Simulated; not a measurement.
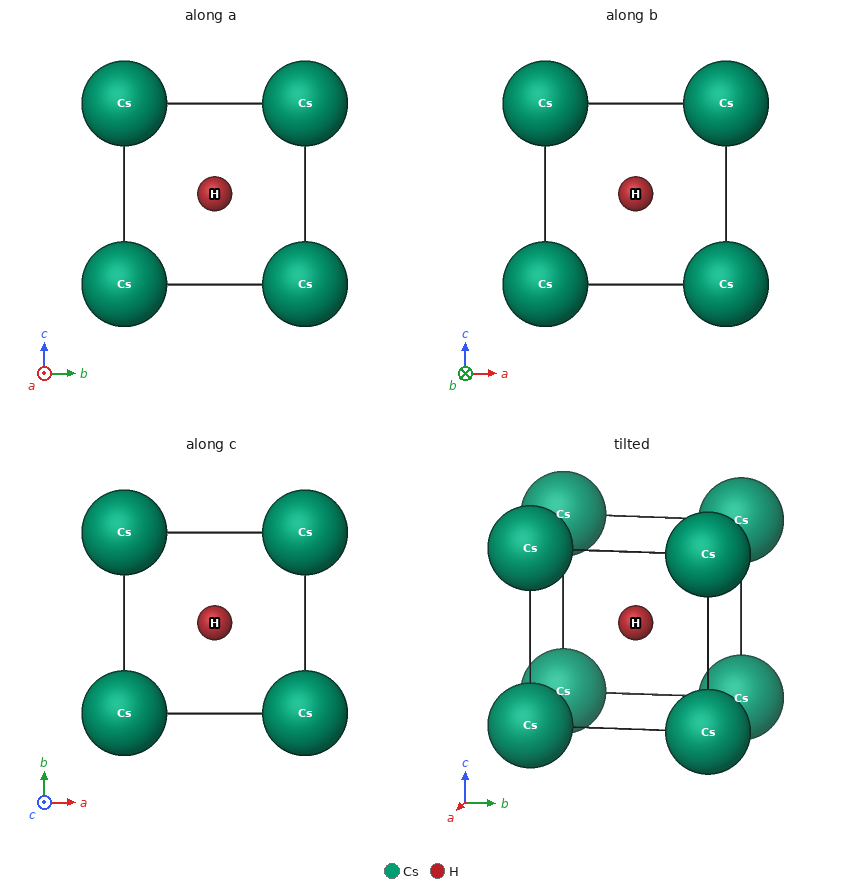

We look at a spheres-only model of the crystal along the a axis, along the b axis, along the c axis and slightly off an axis. The parallelepiped is the conventional unit cell.

Lattice parameters: a = 3.8612 Å, b = 3.8612 Å, c = 3.8612 Å, α = 90.000°, β = 90.000°, γ = 90.000°.

Put the structure into a CIF with its space group and independent sites.

Answer.
```cif
data_structure
_symmetry_space_group_name_H-M 'P m -3 m'
_symmetry_Int_Tables_number 221
_cell_length_a 3.8612
_cell_length_b 3.8612
_cell_length_c 3.8612
_cell_angle_alpha 90.000
_cell_angle_beta 90.000
_cell_angle_gamma 90.000
_cell_volume 57.57
loop_
_atom_site_label
_atom_site_type_symbol
_atom_site_symmetry_multiplicity
_atom_site_Wyckoff_symbol
_atom_site_fract_x
_atom_site_fract_y
_atom_site_fract_z
_atom_site_occupancy
Cs1 Cs 1 a 0.0000 0.0000 0.0000 1
H1 H 1 b 0.5000 0.5000 0.5000 1
```

The structure comes from a structure type filled with these elements by a generator (whether the compound takes this form wasn't checked). Earlier steps of the study may have refined or changed the cell and positions. A calculation with the program used it as input.

Timing: a run of the PBE single point behind this (2 atoms in its input) needed 1.3 s of wall time on one thread of Arm Neoverse N1, with a peak memory of 0.33 GiB. Command: `dft run input.yaml --threads 1 --pin off --max-ram 1228MiB --backend cpu --events-out ev --progress --plain --runs-dir out`. The host was shared with other jobs. The program was a development build.
